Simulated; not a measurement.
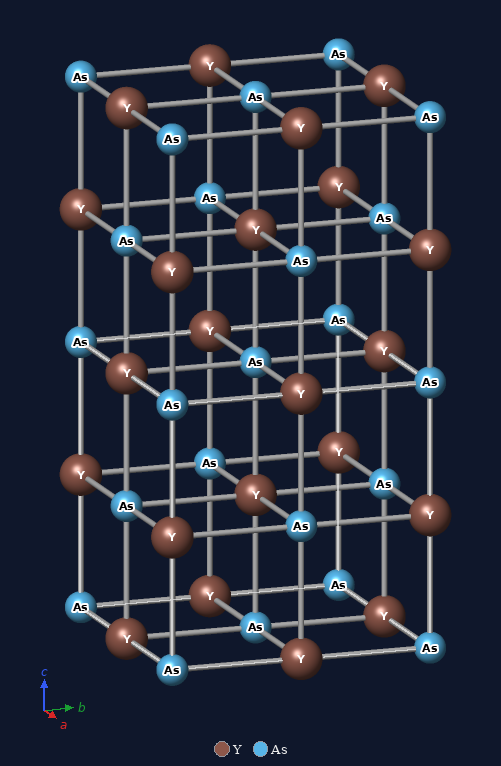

A ball-and-stick rendering, viewed from a general direction. A block of 1×1×2 cells is shown, with one conventional unit cell in solid outline. Cell: a = 5.959 Å, b = 5.959 Å, c = 5.959 Å, α = 90.00°, β = 90.00°, γ = 90.00°.

State composition, symmetry and coordination.

The solid is YAs. It takes space group Fm-3m (No. 225) on a face-centred cubic lattice. Among the common structure types it is rock salt (NaCl type). In the cell are 4 Y, 4 As, which makes 4 formula units. Y is coordinated by six As in an octahedral arrangement at about 3.0 Å. Each As atom has six Y in an octahedral arrangement at about 3.0 Å around it. The bonds build a three-dimensional framework.

Its origin is a structure type known for this compound. The cell was then strained or its atoms displaced on purpose. It went into a calculation with the program.

At this level of theory the run's own cell isn't at rest (stretched, at -5 GPa), so its distances can differ from those at equilibrium, the more so the softer the solid.

Cost: the PBE single point behind this (2 atoms in its input) took 1.1 s on 2 threads of Arm Neoverse V2, with a peak memory of 0.34 GiB. Launch command: `dft run input.yaml --threads 2 --pin off --max-ram 2662MiB --backend cpu --events-out ev --progress --plain --runs-dir out`. The host was shared with other jobs. The program was a development build.
